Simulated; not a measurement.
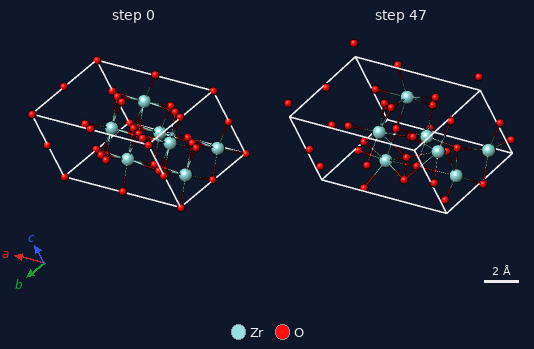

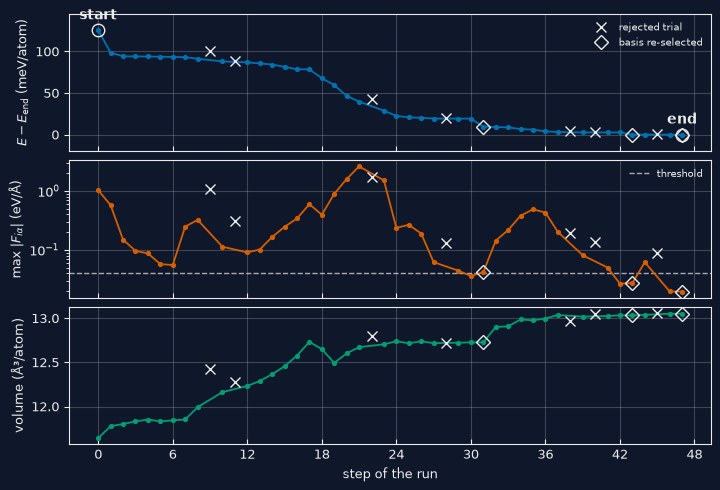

First and last geometry of a relaxation of solid Zr7O16 (a generated structure, set up in P1) (coarse preliminary run), with the history of the run. Style: ball-and-stick. Shown: the cell of the calculation, reduced to other axes (origin shifted), from a free direction. Lengths and directions refer to the drawn axes.

Case: 1 of 8 Zr atoms taken out at random.

Computed with an electronic-structure code, DFT PBE, scalar-relativistic, plane waves, PAW. (plane-wave cutoff 420 eV; k-point mesh 2 × 2 × 2; occupations gaussian; smearing width 0.1 eV; mesh shifted by (0.5, 0.5, 0.5); no spin polarisation; cell and atoms relaxed; force threshold 0.04 eV/Å; at most 50 steps)

Did the run converge, and what did it change?

Answer. It converged. Over 37 accepted moves (47 points after the start) the energy falls by 125 meV per atom. Largest force component: 1 eV/Å at the start, 0.02 eV/Å at the end. Pressure: −1.86 GPa at the start and −0.01 GPa at the end. The line search rejected the trial steps at points 9, 11, 22, 28, 38, 40, 45 of the run, counted from 0. At 3 points the geometry stayed and the basis and grid were re-selected for the new cell (energy shift of 9.7 meV per atom at most each time). The atom that moves furthest relative to the cell is an O atom (1.40 Å roughly along [−2 3 −2]). Largest moves by element: O 1.40 Å, Zr 0.52 Å. The volume changes by +12.1 %, with a 7.235 → 7.722 Å (+6.7 %), b 7.235 → 7.370 Å (+1.9 %), c 7.235 → 6.990 Å (−3.4 %), α 60.0° → 63.9°, β 60.0° → 61.8°, γ 60.0° → 63.5°. Near-neighbour distances that change, for instance: O–Zr 2.144 → 4.036 Å, O–Zr 2.228 → 3.907 Å, O–Zr 2.256 → 3.799 Å, O–Zr 2.201 → 3.645 Å. Near contacts open: O–Zr (2.13 → 3.24 Å), O–Zr (2.14 → 4.04 Å), O–Zr (2.16 → 3.60 Å), O–Zr (2.20 → 3.65 Å). Bond angles that change, for instance: O–Zr–O 177.1° → 124.5°, Zr–O–Zr 110.2° → 158.9°, Zr–O–Zr 108.9° → 156.7°. The space group stays P1 (No. 1). The run took 6.3 min on 4 threads of Intel(R) Xeon(R) Platinum 8259CL CPU @ 2.50GHz (Skylake/Cascade Lake), on a shared host, peak memory 1.1 GiB.
